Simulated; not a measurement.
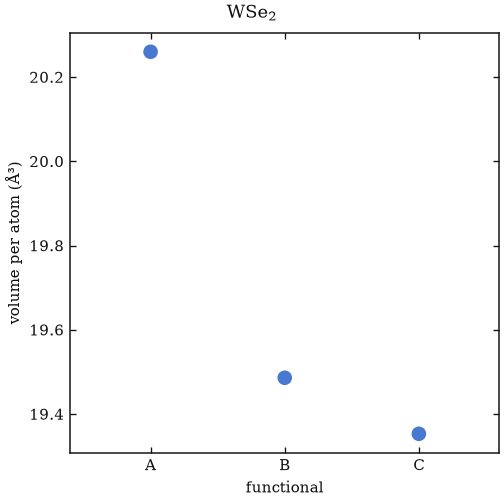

Plotted: volume per atom by functional for WSe₂. The labels are replaced by letters. In alphabetical order the cases are: PBE-D3(BJ); PBE-D4; r2SCAN+rVV10.

Computed with an electronic-structure code: relaxed lattice of one prototype by several density functionals, zero stress, symmetry kept, spin-unpolarised plane waves.

- prototype: CdCl2 (3R octahedral) bulk
- atoms in cell: 3
- periodic directions: 3

**Which letter stands for which functional?**

A: r2SCAN+rVV10 (20.3 Å³); B: PBE-D3(BJ) (19.5 Å³); C: PBE-D4 (19.4 Å³).

Timing: 3 timed runs behind this (inputs of 3 atoms) took 4.1 to 37 s of wall time each, on 2 threads of AMD EPYC 9R45 (Zen 5). The hosts were shared, so the times are rough. The program was a development build.
